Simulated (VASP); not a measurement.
**Run report: Ga, optical-spectrum calculation (part 1 of 3)**

The run: optical-spectrum calculation of Ga (Pm-3m, 1 atom in the cell). Method and program: Kohn-Sham DFT of a periodic cell, TPSS, VASP PAW PBE potentials, hard, no spin polarisation (VASP 6.6.1).

The structure was built on a prototype by a generator; it need not be a known phase.

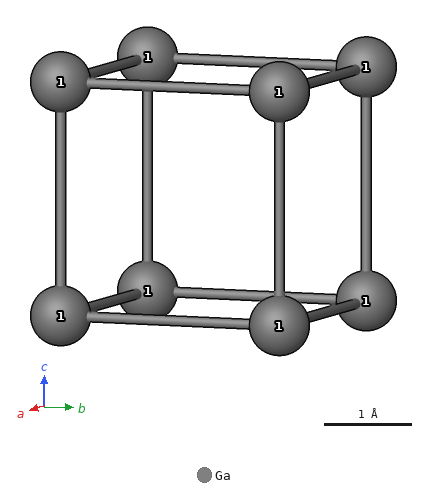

The structure as given in the input (ball-and-stick view of the cell of the calculation, seen slightly off an axis; atoms are numbered from 1 in the order of the input). Near neighbours in the crystal (not all of them lie inside the picture): Ga has 6 Ga at 2.72 Å.

Key numbers

```csv
quantity,value
outcome,converged
space group (tolerance 0.01 Å),Pm-3m (221)
electrons treated,13
free energy,−10.7433 eV
Fermi energy of the self-consistent step,6.125 eV
gap on the k-point mesh,none (metallic)
pressure,−2.30 GPa
largest force (length of the vector),under 0.001 eV/Å
hardware,"1 thread of AMD EPYC (Zen 3), 200 GiB of memory available, shared host"
```

INCAR
```
SYSTEM = Ga
PREC = Accurate
ENCUT = 900
EDIFF = 1E-7
ISMEAR = 1
SIGMA = 0.1
LREAL = .False.
LASPH = .True.
NELM = 100
ALGO = Normal
ISIF = 2
LWAVE = .False.
LCHARG = .False.
METAGGA = TPSS
LMIXTAU = .True.
LOPTICS = .True.
NBANDS = 38
NEDOS = 2000
CSHIFT = 0.05
```

KPOINTS
```
regular mesh
0
Gamma
  10 10 10
  0 0 0
```

POSCAR
```
Ga
1.0
    2.7164800000      0.0000000000      0.0000000000
    0.0000000000      2.7164800000      0.0000000000
    0.0000000000      0.0000000000      2.7164800000
Ga
1
Cartesian
    0.0000000000      0.0000000000      0.0000000000
```

Run as:
```bash
cat potpaw_PBE.64/Ga_h/POTCAR > POTCAR
mpirun -np 1 vasp_std > vasp.out
```

OSZICAR
```
N       E                     dE             d eps       ncg     rms          rms(c)
DAV:   1     0.169061383694E+03    0.16906E+03   -0.62687E+03  5566   0.677E+02
DAV:   2     0.174204944538E+02   -0.15164E+03   -0.11776E+03  4426   0.270E+02
DAV:   3    -0.126785576067E+02   -0.30099E+02   -0.29401E+02  5230   0.761E+01
DAV:   4    -0.135896520596E+02   -0.91109E+00   -0.90990E+00  5184   0.159E+01
DAV:   5    -0.135960630025E+02   -0.64109E-02   -0.64104E-02  5368   0.138E+00    0.182E+00
DAV:   6    -0.106895938435E+02    0.29065E+01   -0.17290E+00  4346   0.108E+01    0.845E-01
DAV:   7    -0.106583547419E+02    0.31239E-01   -0.16965E-01  4644   0.284E+00    0.387E-01
DAV:   8    -0.105630556578E+02    0.95299E-01   -0.22837E-01  4388   0.227E+00    0.171E-01
DAV:   9    -0.107431680753E+02   -0.18011E+00   -0.12057E-01  4304   0.171E+00    0.146E-01
DAV:  10    -0.107411910677E+02    0.19770E-02   -0.22353E-03  4906   0.233E-01    0.631E-02
DAV:  11    -0.107426112552E+02   -0.14202E-02   -0.22892E-03  4606   0.329E-01    0.626E-02
DAV:  12    -0.107432258328E+02   -0.61458E-03   -0.32496E-04  4950   0.184E-01    0.115E-02
DAV:  13    -0.107432723103E+02   -0.46477E-04   -0.16347E-05  4748   0.254E-02    0.453E-03
DAV:  14    -0.107432942956E+02   -0.21985E-04   -0.60220E-06  4736   0.855E-03    0.152E-03
DAV:  15    -0.107432960867E+02   -0.17910E-05   -0.42588E-07  4854   0.299E-03    0.489E-04
DAV:  16    -0.107432963085E+02   -0.22181E-06   -0.66451E-08  4858   0.151E-03    0.394E-04
DAV:  17    -0.107432963767E+02   -0.68185E-07   -0.20627E-08  4554   0.718E-04
   1 F= -.10743296E+02 E0= -.10743169E+02  d E =-.383161E-03
 imaginary and real dielectric function
```

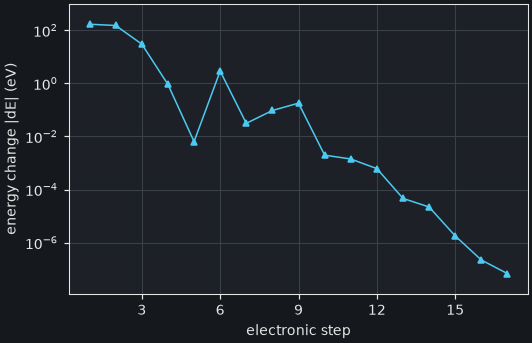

Convergence of the self-consistent field: energy change |dE| against the electronic step. It takes 17 electronic steps. The density is held fixed in the first few steps, and dE rises again when its update begins.

Parts of OUTCAR
```
SYSTEM = Ga
   PREC = Accurate
   ENCUT = 900
   EDIFF = 1E-7
   ISMEAR = 1
   LREAL = .False.
   LASPH = .True.
   NELM = 100
   ISIF = 2
   METAGGA = TPSS

 ion  position               nearest neighbor table
   1  0.000  0.000  0.000-

  LATTYP: Found a simple cubic cell.
 ALAT       =     2.7164800000

  Lattice vectors:

 A1 = (   2.7164800000,   0.0000000000,   0.0000000000)
 A2 = (   0.0000000000,   2.7164800000,   0.0000000000)
 A3 = (   0.0000000000,   0.0000000000,   2.7164800000)

Analysis of symmetry for initial positions (statically):
=====================================================================
 Subroutine PRICEL returns:
 Original cell was already a primitive cell.

 Routine SETGRP: Setting up the symmetry group for a
 simple cubic supercell.

 Subroutine GETGRP returns: Found 48 space group operations
 (whereof 48 operations were pure point group operations)
 out of a pool of 48 trial point group operations.

The static configuration has the point symmetry O_h .

Analysis of symmetry for dynamics (positions and initial velocities):
=====================================================================
 Subroutine PRICEL returns:
 Original cell was already a primitive cell.

 Routine SETGRP: Setting up the symmetry group for a
 simple cubic supercell.

 Subroutine GETGRP returns: Found 48 space group operations
 (whereof 48 operations were pure point group operations)
 out of a pool of 48 trial point group operations.

The dynamic configuration has the point symmetry O_h .

 Subroutine INISYM returns: Found 48 space group operations
 (whereof 48 operations are pure point group operations),
 and found     1 'primitive' translations

----------------------------------------------------------------------------------------

                                     Primitive cell

  volume of cell :      20.0456

  direct lattice vectors                    reciprocal lattice vectors
     2.716480000  0.000000000  0.000000000     0.368123454  0.000000000  0.000000000
     0.000000000  2.716480000  0.000000000     0.000000000  0.368123454  0.000000000
     0.000000000  0.000000000  2.716480000     0.000000000  0.000000000  0.368123454

  length of vectors
     2.716480000  2.716480000  2.716480000     0.368123454  0.368123454  0.368123454

  position of ions in fractional coordinates (direct lattice)
     0.000000000  0.000000000  0.000000000

  ion indices of the primitive-cell ions
   primitive index   ion index
                 1           1

----------------------------------------------------------------------------------------

 KPOINTS: regular mesh

Automatic generation of k-mesh.
 Grid dimensions read from file:
 generate k-points for:   10   10   10

 Generating k-lattice:

  Cartesian coordinates                     Fractional coordinates (reciprocal lattice)
     0.036812345  0.000000000  0.000000000     0.100000000  0.000000000  0.000000000
     0.000000000  0.036812345  0.000000000     0.000000000  0.100000000  0.000000000
     0.000000000  0.000000000  0.036812345     0.000000000  0.000000000  0.100000000

  Length of vectors
     0.036812345  0.036812345  0.036812345

  Shift w.r.t. Gamma in fractional coordinates (k-lattice)
     0.000000000  0.000000000  0.000000000

 Subroutine IBZKPT returns following result:
 ===========================================

 Found     56 irreducible k-points:

 Following reciprocal coordinates:
            Coordinates               Weight
  0.000000  0.000000  0.000000      1.000000
  0.100000  0.000000  0.000000      6.000000
  0.200000  0.000000  0.000000      6.000000
  0.300000  0.000000  0.000000      6.000000
  0.400000  0.000000  0.000000      6.000000
  0.500000  0.000000  0.000000      3.000000
  0.100000  0.100000  0.000000     12.000000
  0.200000  0.100000  0.000000     24.000000
  0.300000  0.100000  0.000000     24.000000
  0.400000  0.100000  0.000000     24.000000
  0.500000  0.100000  0.000000     12.000000
  0.200000  0.200000  0.000000     12.000000
  0.300000  0.200000  0.000000     24.000000
  0.400000  0.200000  0.000000     24.000000
  0.500000  0.200000  0.000000     12.000000
  0.300000  0.300000  0.000000     12.000000
  0.400000  0.300000  0.000000     24.000000
  0.500000  0.300000  0.000000     12.000000
  0.400000  0.400000  0.000000     12.000000
  0.500000  0.400000  0.000000     12.000000
  0.500000  0.500000  0.000000      3.000000
  0.100000  0.100000  0.100000      8.000000
  0.200000  0.100000  0.100000     24.000000
  0.300000  0.100000  0.100000     24.000000
 [... further k-points ...]
   k-points           NKPTS =     56   k-points in BZ     NKDIM =     56   number of bands    NBANDS=     38
   number of dos      NEDOS =   2000   number of ions     NIONS =      1
   total plane-waves  NPLWV =  21952
   dimension x,y,z NGX =    28 NGY =   28 NGZ =   28
   dimension x,y,z NGXF=    56 NGYF=   56 NGZF=   56
   ions per type =               1
   NGX,Y,Z   is equivalent  to a cutoff of  17.14, 17.14, 17.14 a.u.
   NGXF,Y,Z  is equivalent  to a cutoff of  34.27, 34.27, 34.27 a.u.
 SYSTEM =  Ga
   PREC   = accura    normal or accurate (medium, high low for compatibility)
   ISTART =      0    job   : 0-new  1-cont  2-samecut
   ICHARG =      2    charge: 1-file 2-atom 10-const
   ISPIN  =      1    spin polarized calculation?
   LNONCOLLINEAR =      F non collinear calculations
   LSORBIT =      F    spin-orbit coupling
   LASPH  =      T    aspherical Exc in radial PAW
   ENCUT  =  900.0 eV  66.15 Ry    8.13 a.u.   6.64  6.64  6.64*2*pi/ulx,y,z
   NELM   =    100;   NELMIN=  2; NELMDL= -5     # of ELM steps
   EDIFF  = 0.1E-06   stopping-criterion for ELM
   LREAL  =      F    real-space projection
   EDIFFG = 0.1E-05   stopping-criterion for IOM
   NSW    =      0    number of steps for IOM
   IBRION =     -1    ionic relax: 0-MD 1-quasi-New 2-CG
   NFREE  =      0    steps in history (QN), initial steepest desc. (CG)
   ISIF   =      2    stress and relaxation
   ISYM   =      2    0-nonsym 1-usesym 2-fastsym
   POTIM  = 0.5000    time-step for ionic-motion
   TEBEG  =    0.0;   TEEND  =   0.0 temperature during run
   PSTRESS=    0.0 pullay stress
   NELECT =      13.0000    total number of electrons
   NUPDOWN=      -1.0000    fix difference up-down
   EMIN   =  10.00;   EMAX   =-10.00  energy-range for DOS
   EFERMI =   0.00;   METHOD = LEGACY
   ISMEAR =     1;   SIGMA  =   0.10  broadening in eV -4-tet -1-fermi 0-gaus
   EFERMI_NEDOS =   21; number of points for ismear=-14 and -15
   IALGO  =     38    algorithm
   IMIX   =      4    mixing-type and parameters
     AMIX     =   0.40;   BMIX     =  1.00
     AMIX_MAG =   1.60;   BMIX_MAG =  1.00
  volume/ion in A,a.u.               =      20.05       135.27
  Fermi-wavevector in a.u.,A,eV,Ry     =   1.417042  2.677821 27.320614  2.008008
  Thomas-Fermi vector in A             =   2.538314
   LORBIT       =      0    0 simple, 1 ext, 2 COOP (PROOUT), +10 PAW based schemes
   METAGGA = TPSS    functional components
   LHFCALC =     F    Hartree Fock is set to
   AEXX    =    0.0000 exact exchange contribution
   IVDW    =     0    specifies the selected vdW correction
   LEPSILON=     F    determine dielectric tensor
   LRPA    =     F    only Hartree local field effects (RPA)
 non-spin polarized calculation
 Methfessel and Paxton  Order N= 1 SIGMA  =   0.10
  energy-cutoff  :      900.00
  volume of cell :       20.05
 maximum number of plane-waves:      1248
 NGX is ok and might be reduce to    28
   NGX = 13   NGY = 13   NGZ = 13

 number of electron      13.0000016 magnetization

 Free energy of the ion-electron system (eV)
  ---------------------------------------------------
  ext. energy  EPLUGINS =         0.00000000
  ---------------------------------------------------
  free energy    TOTEN  =       -10.74329638 eV

  energy without entropy =      -10.74291322  energy(sigma->0) =      -10.74316866

 E-fermi :   6.1250     XC(G=0): -10.8614     alpha+bet :-12.2651

 val. band max:        6.1154224904   @ k =   0.5000   0.5000   0.3000
 cond. band min:       6.1608082391   @ k =   0.4000   0.4000   0.1000
 fundamental gap:      0.0453857487
 Fermi energy:         6.1249790028

 k-point     1 :       0.0000    0.0000    0.0000
  band No.  band energies     occupation
      1      -9.0082      2.00000
      2      -9.0082      2.00000
      3      -8.4923      2.00000
      4      -8.4923      2.00000
      5      -8.4923      2.00000
      6      -4.5310      2.00000
      7      15.1081      0.00000
      8      15.1081      0.00000
      9      15.1081      0.00000
     10      18.0185      0.00000
     11      18.0185      0.00000
     12      20.2169      0.00000
     13      35.8022      0.00000
     14      35.8022      0.00000
     15      35.8022      0.00000
     16      37.0755      0.00000
     17      37.0755      0.00000
     18      37.0755      0.00000

 k-point     2 :       0.1000    0.0000    0.0000
  band No.  band energies     occupation
      1      -9.0043      2.00000
      2      -8.9748      2.00000
      3      -8.5062      2.00000
      4      -8.5062      2.00000
      5      -8.4911      2.00000
      6      -4.3265      2.00000
      7      12.5860      0.00000
      8      15.3209      0.00000
      9      15.3209      0.00000
     10      18.1894      0.00000
     11      19.3810      0.00000
     12      21.8528      0.00000
     13      33.0650      0.00000
     14      33.0810      0.00000
     15      33.0810      0.00000
     16      34.5820      0.00000
     17      36.5949      0.00000
     18      36.5949      0.00000

 k-point     3 :       0.2000    0.0000    0.0000
  band No.  band energies     occupation
      1      -8.9944      2.00000
      2      -8.8902      2.00000
      3      -8.5424      2.00000
      4      -8.5424      2.00000
      5      -8.4879      2.00000
      6      -3.7083      2.00000
      7       9.2389      0.00000
      8      15.9411      0.00000
      9      15.9411      0.00000
     10      18.7024      0.00000
     11      20.0615      0.00000
     12      25.8594      0.00000
     13      29.8290      0.00000
     14      29.8290      0.00000
     15      29.8921      0.00000
     16      31.8514      0.00000
     17      37.1901      0.00000
     18      37.1901      0.00000

 k-point     4 :       0.3000    0.0000    0.0000
  band No.  band energies     occupation
      1      -8.9820      2.00000
      2      -8.7906      2.00000
      3      -8.5864      2.00000
      4      -8.5864      2.00000
      5      -8.4842      2.00000
      6      -2.6742      2.00000
      7       6.1650      0.37908
      8      16.9004      0.00000
      9      16.9004      0.00000
     10      19.5553      0.00000
     11      20.8436      0.00000
     12      26.9886      0.00000
     13      26.9886      0.00000
     14      27.1045      0.00000
     15      28.2448      0.00000
     16      31.6060      0.00000
     17      37.4278      0.00000
     18      38.1615      0.00000

 k-point     5 :       0.4000    0.0000    0.0000
  band No.  band energies     occupation
      1      -8.9720      2.00000
      2      -8.7139      2.00000
      3      -8.6218      2.00000
      4      -8.6218      2.00000
      5      -8.4811      2.00000
      6      -1.2717      2.00000
      7       3.5193      2.00000
      8      17.9997      0.00000
      9      17.9997      0.00000
     10      20.7130      0.00000
     11      21.7889      0.00000
     12      24.7667      0.00000
     13      24.7667      0.00000
     14      24.7785      0.00000
     15      26.6006      0.00000
     16      36.1110      0.00000
     17      37.5204      0.00000
     18      39.3541      0.00000

 [... the levels of 18 k-points are left out ...]

 k-point    24 :       0.3000    0.1000    0.1000
  band No.  band energies     occupation
      1      -8.9298      2.00000
      2      -8.7569      2.00000
      3      -8.6101      2.00000
      4      -8.6025      2.00000
      5      -8.5116      2.00000
      6      -2.2707      2.00000
      7       6.5593     -0.00000
      8      14.2751      0.00000
      9      14.9488      0.00000
     10      22.2255      0.00000
     11      22.6730      0.00000
     12      23.7721      0.00000
     13      25.4870      0.00000
     14      30.8505      0.00000
     15      31.1658      0.00000
     16      31.2886      0.00000
     17      33.5034      0.00000
     18      37.5431      0.00000

 [... further k-points ...]

 [bands above 18 left out]

------------------------ aborting loop because EDIFF is reached ----------------------------------------

  FORCE on cell =-STRESS in cart. coord.  units (eV):
  Direction    XX          YY          ZZ          XY          YZ          ZX
  --------------------------------------------------------------------------------------
  -------------------------------------------------------------------------------------
  Total       -0.2872699     -0.2872699     -0.2872699      0.0000000     -0.0000000      0.0000000
  in kB      -22.9604892    -22.9604892    -22.9604892      0.0000000     -0.0000000      0.0000000
  external PRESSURE =     -22.9604892 kB  Pullay stress =       0.0000000 kB

 VOLUME and BASIS-vectors are now :
 -----------------------------------------------------------------------------
  energy-cutoff  :      900.00
  volume of cell :       20.05
      direct lattice vectors                 reciprocal lattice vectors
     2.716480000  0.000000000  0.000000000     0.368123454  0.000000000  0.000000000
     0.000000000  2.716480000  0.000000000     0.000000000  0.368123454  0.000000000
     0.000000000  0.000000000  2.716480000     0.000000000  0.000000000  0.368123454

 POSITION                                       TOTAL-FORCE (eV/Angst)
```
